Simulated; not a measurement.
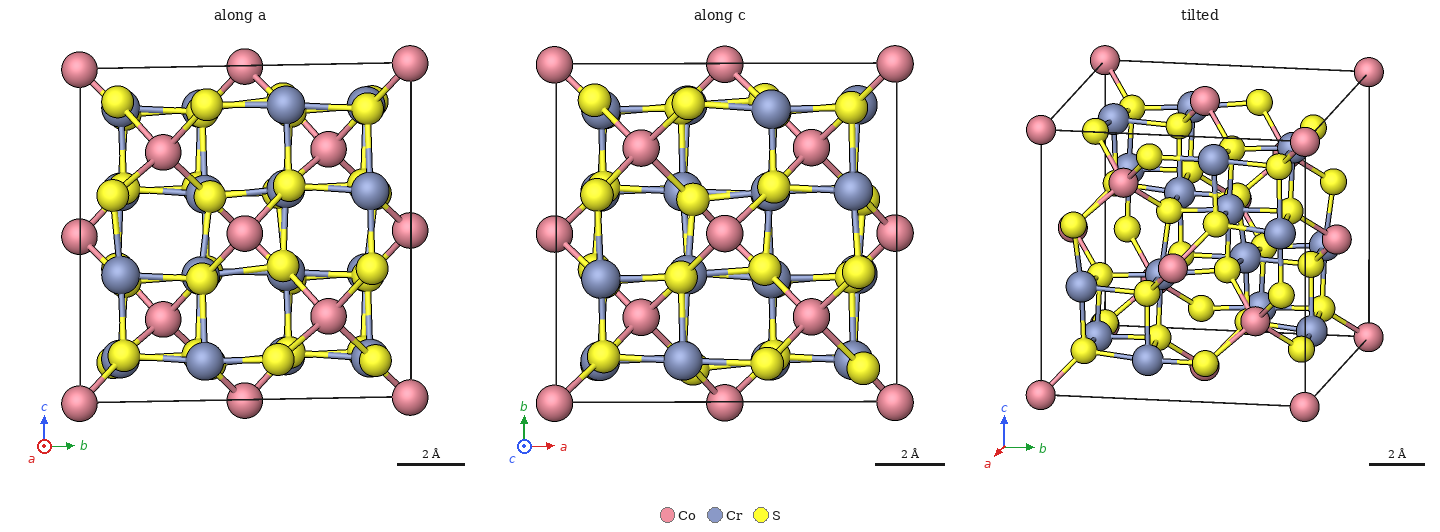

The structure above is drawn in ball-and-stick style and viewed along the a axis, along the c axis and slightly off an axis. Thin lines show the drawn cell (a repeat of the simulation cell), with boundary atoms drawn in all their periodic places.

Edges and angles: a = 9.965 Å, b = 9.905 Å, c = 10.004 Å, α = 88.93°, β = 90.25°, γ = 89.85°.

The bonds drawn are Co–S up to 3.00 Å, Cr–S up to 2.92 Å (cut-off distances).

The composition is Cr2CoS4.

Q: How many neighbours does Cr have, and of what kind?

A: Six S in a distorted octahedral arrangement at about 2.2 to 2.5 Å.

Q: Describe the coordination of Co.

A: Each Co has four S in a distorted tetrahedral arrangement at about 2.3 to 2.5 Å.

Q: What extended units do the bonds make?

A: The bonds build a three-dimensional framework.

Q: If the small displacements are ignored, what structure is it?

A: It is a distorted form of a face-centred cubic structure, space group Fd-3m (No. 227) within 0.45 Å: spinel.

The structure is a known structure type with the cell strained and the atoms shaken on purpose; no relaxation was done. The program was used for an electronic-structure calculation on it.

At this level of theory the cell isn't at rest (force components up to 2.4 eV/Å), so its distances can differ from those at equilibrium, the more so the softer the solid.

Timing: the run behind this (14 atoms in its input) took 45 s on 2 threads (processor not recorded). The program was a development build.
